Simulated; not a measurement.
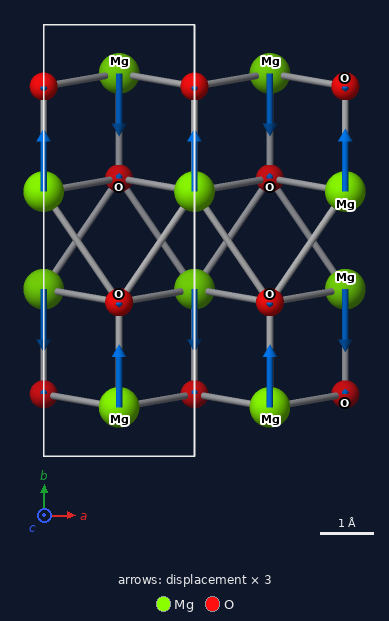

This is a relaxation of a crystal of MgO (built on the TlCl-63 type type). The starting structure is drawn; blue arrows show the displacements (the part carried along by the change of the cell is left out), magnified 3 times.

Style: ball-and-stick. Shown: the conventional cell (2 times the calculation's cell), repeated 2 × 1 × 1 with one cell outlined, along the c axis. Lengths and directions refer to the drawn axes.

The calculation used an electronic-structure code, DFT, PBEsol, plane waves, PAW. Set-up: plane-wave cutoff 420 eV; k-point mesh 8 × 8 × 6; occupations fermi dirac; smearing width 0.03 eV; no spin polarisation; cell and atoms relaxed; force threshold 0.01 eV/Å; at most 120 steps.

Q: Atoms of which element are displaced furthest, and by how much?

A: Magnesium: up to 0.40 Å, against 0.03 Å for oxygen.

Q: What did the optimiser do to the structure, and how much energy did it gain?

A: The largest moves relative to the cell, 0.40 Å, are those of Mg atoms. By element the largest moves are Mg 0.40 Å, O 0.03 Å. The volume changes by +19.8 %, with a 2.858 → 2.861 Å (+0.1 %), b 8.178 → 10.644 Å (+30.1 %), c 3.156 → 2.902 Å (−8.1 %). Some distances before and after: Mg–Mg 2.432 → 3.520 Å, Mg–O 2.539 → 3.473 Å, Mg–O 1.990 → 2.157 Å, Mg–O 2.143 → 2.038 Å. Bond angles that change, for instance: O–Mg–O 166.7° → 177.7°, Mg–O–Mg 166.7° → 177.7°, O–Mg–O 83.4° → 91.2°. The space group stays Cmcm (No. 63). Over 18 accepted moves (23 points after the start) the energy falls by 339 meV per atom. The largest force component goes from 2.8 to 0.00069 eV/Å. The pressure goes from 4.49 to 0.01 GPa. At 5 points the geometry stayed and the basis and grid were re-selected for the new cell (energy shift of 22.3 meV per atom at most each time).

Time and hardware: the PBEsol relaxation behind this (4 atoms in its input) took 45 s (wall time) on 2 threads of Arm Neoverse V1, with a peak memory of 0.38 GiB. Launch command: `dft run input.yaml --threads 2 --pin off --max-ram 2211MiB --backend cpu --events-out ev --progress --plain --runs-dir out`. The host was shared, and the program was a development build.
